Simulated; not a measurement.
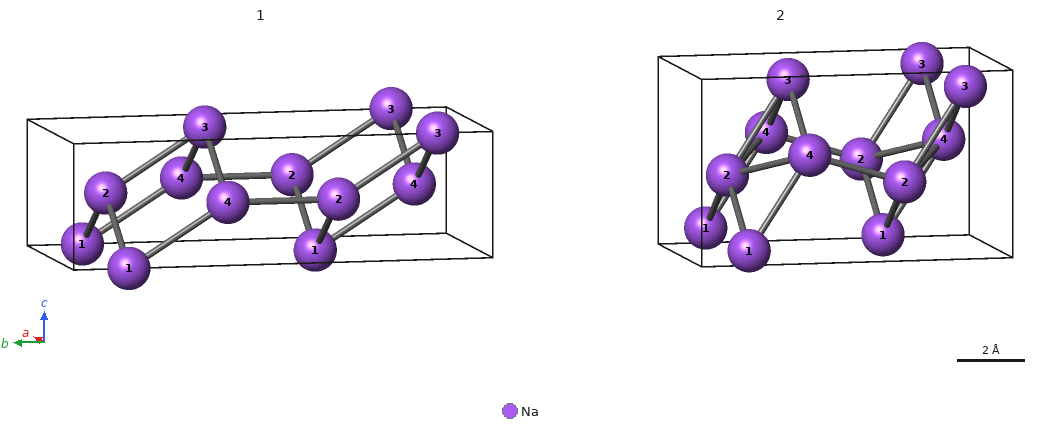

Two geometries of solid Na (built on the alpha-gallium_64 type), drawn at one scale. One is the start of a relaxation, the other its converged end. The picture is a ball-and-stick view of the conventional cell (2 times the calculation's cell), seen from a free direction. Lengths and directions refer to the drawn axes.

Theory: DFT PBE, scalar-relativistic, plane waves, PAW. (plane-wave cutoff 420 eV; k-point mesh 10 × 10 × 8; occupations gaussian; smearing width 0.1 eV; no spin polarisation; cell and atoms relaxed; force threshold 0.01 eV/Å; at most 80 steps)

**Which one is relaxed?**

Structure 1 is the relaxed one. Case: alpha-gallium type (Cmce, No. 64). The largest moves relative to the cell, 0.40 Å, are those of Na1, Na2, Na3 and Na4. Na3 goes roughly along [0 −1 3]. The drawn cell changes as follows: a 5.682 → 6.086 Å (+7.1 %), b 9.630 → 12.975 Å (+34.7 %), c 5.690 → 3.833 Å (−32.6 %); the volume changes by −2.8 %. Some distances before and after: Na1–Na2 4.695 → 3.596 Å, Na1–Na3 3.521 → 4.320 Å, Na1–Na3 (another image) 3.070 → 3.421 Å, Na1–Na4 3.409 → 3.616 Å. New near contacts form: Na1–Na2 (4.70 → 3.60 Å), Na3–Na4 (4.70 → 3.60 Å). Bond angles that change, for instance: Na4–Na1–Na4 113.1° → 64.0°, Na3–Na1–Na4 106.5° → 148.0°, Na2–Na1–Na4 61.8° → 73.6°. The space group (tolerance 0.01 Å) goes from Cmce (No. 64) to Fmmm (No. 69). After 18 accepted moves (22 points after the start) the energy has fallen by 136 meV per atom. Largest force component: 0.051 eV/Å at the start, 0.00059 eV/Å at the end. The pressure goes from 0.71 to 0.01 GPa. The line search rejected the trial steps at points 11, 13 of the run, counted from 0. The SCF was repeated twice at an unchanged geometry on a basis and grid sized afresh for the cell, which shifted the energy by 14.6 meV per atom at most.

Run time: the PBE cell relaxation behind this (4 atoms in its input) took 6.2 min of wall time on one thread (processor not recorded). The program was a development build.
